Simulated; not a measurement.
System: HO, space group Fm-3m (No. 225) (one of a set of cubic test structures, which need not be the stable phase).

Calculation (development build): equation of state of a cubic crystal from periodic Kohn-Sham density functional theory without spin, third-order Birch-Murnaghan fit to the free energies; pressure corrected for the finite basis. Level: PBE.

structure type rock salt; atoms in cell 2; space group number 225; lattice centring face-centred primitive; k mesh 55×55×55; occupation method Fermi–Dirac; occupation width 0.06123 eV; wave cutoff 420 eV; datasets soft-1 PAW; density tolerance 1e−07 eV; bands 8; density cutoff ratio 4; search for lower states default.

Describe the result: the energy above the lowest point and pressure against volume. The volume takes the values 4.7119, 4.8122, 4.9124, 5.0127, 5.1129, 5.2132, 5.3134 Å³/atom.

A third-order Birch–Murnaghan fit gives V0 = 5.01 Å³/atom, B0 = 163 GPa and B′ = 4.1. The energy above the lowest point is 10.2 meV/atom at volume 4.7119 Å³/atom and 8.3 meV/atom at 5.3134 Å³/atom; the lowest computed point is at volume 5.0127 Å³/atom (0.0 meV/atom), in a single well. The pressure falls from 11.4 GPa at volume 4.7119 Å³/atom to −8.4 GPa at 5.3134 Å³/atom, and changes sign near 5.01 Å³/atom.

```tsv
volume (Å³/atom)	energy above the lowest point (meV/atom)	pressure (GPa)
4.7119	10.2	11.4
4.8122	4.4	7.2
4.9124	1.1	3.4
5.0127	0.0	0.0
5.1129	1.0	-3.1
5.2132	3.8	-5.9
5.3134	8.3	-8.4
```

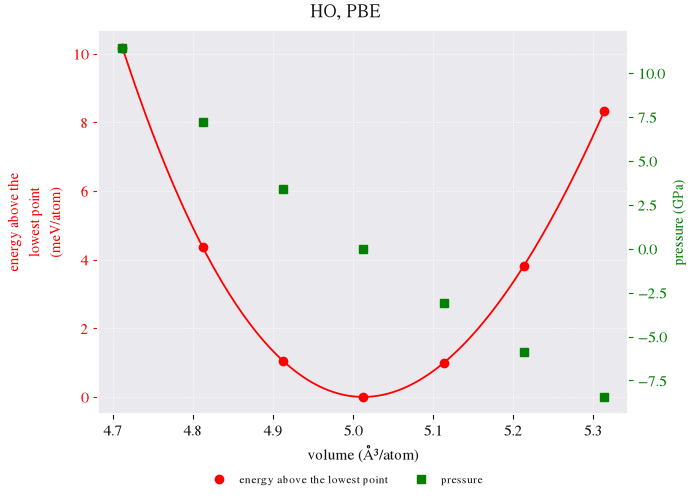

Limits of the calculation: cubic model structure, not the ambient form; no spin polarisation, a magnetic state may lie lower.
